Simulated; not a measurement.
## GaP: single-point calculation

The run: single-point calculation of GaP (Pm-3m, 2 atoms in the cell). Method and program: DFT, PBEsol, plane waves, PAW, no spin polarisation.

The structure was built on a prototype by a generator. The geometry comes from this level: r2SCAN. It belongs to a series of runs on one base structure; here: kpoints.mp_grid.grid = [8, 8, 1]. Figures and captions count atoms from 1; the log counts them from 0 in places.

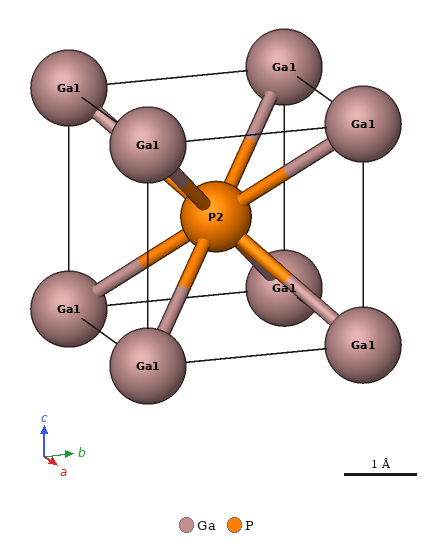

The input geometry (ball-and-stick view of the cell of the calculation, seen slightly off an axis; atoms are numbered from 1 in the order of the input). Near neighbours in the crystal (not all of them lie inside the picture): Ga has 8 P at 2.76 Å; P has 8 Ga at 2.76 Å.

### Results in brief

```csv
quantity,value
outcome,converged
space group (tolerance 0.01 Å),Pm-3m (221)
electrons treated,18
free energy,−4480.3296 eV
Fermi energy,11.843 eV
band gap,none (metallic)
pressure,9.82 GPa
largest force (length of the vector),under 0.001 eV/Å
hardware,"4 threads of an Arm (aarch64) CPU, shared host"
peak memory,0.28 GiB
```

Settings noted for this run: kpoints.mp_grid.grid = [8, 8, 1]. The program warns: the k-point mesh lowers the symmetry that the run can use. The k-point mesh may be coarse for a cell of this size, so the results may not be converged.

### Input
```yaml
crystal:
  lattice:
    - [3.186435077, 0.0, 0.0]
    - [0.0, 3.186435077, 0.0]
    - [0.0, 0.0, 3.186435077]
  atoms:
    - { symbol: Ga, position: [0.0, 0.0, 0.0] }
    - { symbol: P, position: [0.5, 0.5, 0.5] }
kpoints:
  mp_grid: { grid: [8, 8, 1] }
hamiltonian:
  xc: pbesol
scf:
  occupations: { method: fermi_dirac, width: 0.02 }
  n_extra_bands: 4
output:
  forces: true
  stress: true
  eigenvalues: true
```

Run as:
```bash
dft run input.yaml --threads 4 --pin off --max-ram 3686MiB --backend cpu --events-out ev --progress --plain --runs-dir out
```

### What the program printed
```
Warning: crystal.symmetry: narrowed to the stabiliser of the k-point mesh — unitary ops 48 → 16; excluded 32 operations that carry a point of the 8×8×1 mesh (shift [0, 0, 0]) off the mesh (the run samples exactly the mesh kpoints.mp_grid names, as under crystal.symmetry.detect: false, and its converged state has the mesh's symmetry, not the crystal's; ε∞, the Born charges and the force constants of a linear response (`dielectric:` by the response, `phonons.method: dfpt`) are averaged over those of the crystal's operations that the state keeps within a tolerance, where `mesh_tensors`, `unaveraged_element` or `gamma_mean_max_change_ev_ang2` stands beside them; a row that `dielectric.field_direction` solves alone is averaged likewise, with nothing beside; a Γ-centred mesh of equal divisions is mapped onto itself by every operation and keeps the whole group, as does a half-shifted one under kpoints.further_shifts: images)
scf.n_extra_bands = 4 over 9 filled bands (N_el = 18.0): the run solves 13 bands
Engine: dft, aarch64-unknown-linux-gnu
Pseudopotentials: kind: paw
Pseudopotential: Ga, paw, valence charge 13, recommended cutoff 420 eV (normal), Ga.paw
Pseudopotential: P, paw, valence charge 5, recommended cutoff 420 eV (normal), P.paw
Functional definition: PBEsol
  exchange = pbesol_x
  correlation = pbesol_c
Crystal: 2 atoms, lattice volume = 32.353 Å³
Basis set: ecut = 420 eV, 619 PW (Γ), exchange–correlation on 48×48×48 points (8 copies of the dense FFT grid, shifted against one another)
Bands: 13, of which v1, the nominal top of the filled ones, is band 9 counted from 1 (8 counted from 0)
Symmetry: 16 space group operations
k-points: 15 of 64
Non-local potential: Ga, projectors of the file, l = 0: 2, l = 1: 2, l = 2: 3, l = 3: 1
Non-local potential: P, projectors of the file, l = 0: 2, l = 1: 2, l = 2: 2
PAW form: soft (Blöchl's): semilocal exchange-correlation on the pseudo side does not see the compensation charge
PAW frozen core: Ga, regenerated for the run's functional, and the local potential with it (the file was generated under x = pbe(κ = 0.804, μ = 0.2195149727645171), c = pbe(β = 0.06672455060314922))
PAW frozen core: P, regenerated for the run's functional, and the local potential with it (the file was generated under x = pbe(κ = 0.804, μ = 0.2195149727645171), c = pbe(β = 0.06672455060314922))
PAW one-centre angular grid: Ga, 590 points (default); XC on 64 Gauss nodes
PAW one-centre angular grid: P, 110 points (default); XC on 64 Gauss nodes
Initial density: superposition of atomic densities (neutral atoms: chi_scale 0, normalization atom), corrected by the library's trained network
Initial wavefunctions: pseudopotential atomic-orbital guess
Functional: x = pbesol(κ = 0.804, μ = 0.12345679012345678), c = pbesol(β = 0.046)
SCF iter   1: F=—  HF=-4480.340938 eV  |F-HF|=—  |Δ(HF+E_count)|=         —  Δρ=1.86e-2  dr2=1.01e-1  ethr=1.77e-3  ⟨swp⟩=6.1  Hψ=1200  notcnv=0
preconditioner: auto → none  [insulator: Δε(μ)=0.358 eV  Ē_g=15.698 eV  σ=0.020 eV  W_gap=0.62  n_scr=6 (ndim 8)  ℏωp=27.7 eV  f_vac=0.000  D(μ)=3.45/eV (n_scr^D=32)  ε∞_Penn≈4.1]
SCF iter   2: F=—  HF=-4480.327995 eV  |F-HF|=—  |Δ(HF+E_count)|=   1.29e-2  Δρ=9.34e-3  dr2=1.90e-2  ethr=5.59e-4  ⟨swp⟩=2.0  Hψ=363  notcnv=0
SCF iter   3: F=—  HF=-4480.329805 eV  |F-HF|=—  |Δ(HF+E_count)|=   1.81e-3  Δρ=1.60e-3  dr2=7.29e-4  ethr=1.05e-4  ⟨swp⟩=2.7  Hψ=299  notcnv=0
SCF iter   4: F=—  HF=-4480.329602 eV  |F-HF|=—  |Δ(HF+E_count)|=   2.03e-4  Δρ=4.03e-4  dr2=3.96e-5  ethr=4.05e-6  ⟨swp⟩=2.1  Hψ=382  notcnv=0
SCF iter   5: F=—  HF=-4480.329571 eV  |F-HF|=—  |Δ(HF+E_count)|=   3.07e-5  Δρ=1.61e-4  dr2=4.89e-6  ethr=2.20e-7  ⟨swp⟩=2.1  Hψ=319  notcnv=0
SCF iter   6: F=—  HF=-4480.329572 eV  |F-HF|=—  |Δ(HF+E_count)|=   1.20e-6  Δρ=3.69e-5  dr2=2.66e-7  ethr=2.72e-8  ⟨swp⟩=2.7  Hψ=336  notcnv=0
SCF iter   7: F=-4480.329572 eV  HF=-4480.329572 eV  |F-HF|=4.88e-9  |Δ(HF+E_count)|=   7.16e-8  Δρ=6.42e-6  dr2=8.42e-9  ethr=5.56e-10  ⟨swp⟩=5.6  Hψ=915  notcnv=0
SCF 1 converged in 7 iterations: F = -4480.329572 eV  dr2 = 8.42e-9
  greatest PAW one-centre occupation: 0.995 electrons in one spin orbital (limit 2), on the Ga atom at site 0 (counted from 0), in its partial waves of l = 2
SCF converged after 7 iterations
Free energy (F): -4480.329572 eV
Harris-Foulkes:  -4480.329572 eV  (|F-HF|=4.88e-9)
Internal energy: -4480.324938 eV  (E = F + TS)
E sigma→0 (E₀):  -4480.327255 eV
Entropy (-TS):   -0.004635 eV (-2.317 meV/atom)
Fermi energy:    11.843444 eV
--- Per-component energies (eV) ---
  E_band       = -1.285782
  E_kinetic    = 189.035301
  E_local      = -1921.829313  (includes V_loc(G=0)·N_el)
  E_nonlocal   = 458.738253
  E_hartree    = 903.950658
  E_xc         = -130.186506
  E_vxc        = -119.528443  (∫ρ·V_xc dr)
  E_paw        = -2501.661214  (= ΣΔE_a)
  E_vpaw       = -415.600463  (= ΣTr[D̂ρ^β])
  E_aug_tail   = -0.000107  (compensation charges beyond the density's cutoff)
  E_ewald      = -1479.281085
  E_core_change = 0.909074  (= ΣΔE_core)
  E_smearing   = -0.004635  (= −TS)
  E_closure    = 0.000000  (closes the sum)
  Σ components = -4480.329572   (vs F -4480.329572, Δ=0.00e0)
--- Forces (eV/Å), atoms counted from 1 ---
  atom   1  Ga     0.00000000     0.00000000     0.00000000
  atom   2  P      0.00000000     0.00000000     0.00000000
  max |Σ_I F_I| component: 9.86e-32 eV/Å
--- Stress (GPa, compression-positive) ---
       37.278777       0.000000       0.000000
        0.000000      37.278777       0.000000
        0.000000       0.000000     -45.097175
  P = ⅓ Tr σ = 9.8201 GPa (98.201 kbar)
--- Band table (eV; the first three rows and the last of 15) ---
  k-point 0: bands = ["-4.5571", "-4.5530", "-4.4011", "-4.3893", "-4.3893", "-3.3486", "9.6194", "9.7457", "9.7781", "9.7781", "14.8039", "14.8228", "21.3289"]
  k-point 1: bands = ["-4.5519", "-4.5378", "-4.4103", "-4.3985", "-4.3883", "-3.1367", "7.3877", "9.9479", "9.9810", "11.0196", "15.0054", "16.2487", "20.1300"]
  k-point 2: bands = ["-4.5460", "-4.4969", "-4.4323", "-4.4205", "-4.3859", "-2.5108", "4.8915", "10.5254", "10.5611", "11.8741", "15.5512", "17.6314", "18.0661"]
  k-point 14: bands = ["-4.6424", "-4.4799", "-4.4363", "-4.4363", "-4.3319", "1.5329", "4.7578", "4.7578", "5.6091", "12.7537", "18.1996", "18.1996", "18.7290"]
```

The run behind this (2 atoms in its input) took 0.33 s on 4 threads (processor not recorded). The program was a development build.
